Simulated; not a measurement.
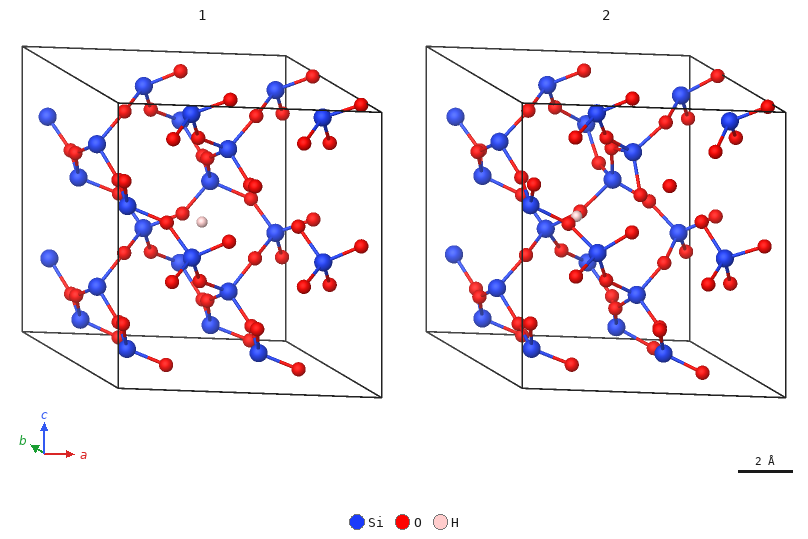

Two geometries of a defect cell of composition Si23O48H, drawn at one scale. One is the start of a relaxation, the other its converged end. Style: ball-and-stick. Shown: the cell of the calculation (origin shifted), slightly off an axis.

Computed with DFT, PBEsol, PAW, plane waves. (plane-wave cutoff 420 eV; k-point mesh 1 × 1 × 1; mesh shifted by (0.25, 0.25, 0.25); collinear spin; atoms relaxed in a fixed cell; force threshold 0.03 eV/Å; at most 80 steps)

Question: Which of the two is the end point?

Answer: Structure 2 is the relaxed one. The largest move is that of the H atom, 1.12 Å roughly along [−3 −1 1]. Largest moves by element: H 1.12 Å, O 0.83 Å, Si 0.25 Å. The cell doesn't change. Near-neighbour distances that change, for instance: H–O 1.687 → 1.095 Å, O–Si 1.586 → 1.747 Å, O–Si 1.569 → 1.648 Å, O–Si 1.691 → 1.614 Å. New near contacts form: H–O (1.69 → 1.09 Å). Among the angles between lasting bonds that change: Si–O–Si 143.7° → 121.7°, Si–O–Si 145.0° → 161.1°, Si–O–Si 142.6° → 157.7°. The energy falls by 4.917 eV per cell of the calculation in 16 geometry steps. The largest force component goes from 3.2 to 0.029 eV/Å. The program noted that the starting moments weren't kept. The run took 32 s on 1 × NVIDIA GB300 Max-Q with 8 threads of Arm Neoverse-V2, peak memory 1.8 GiB.
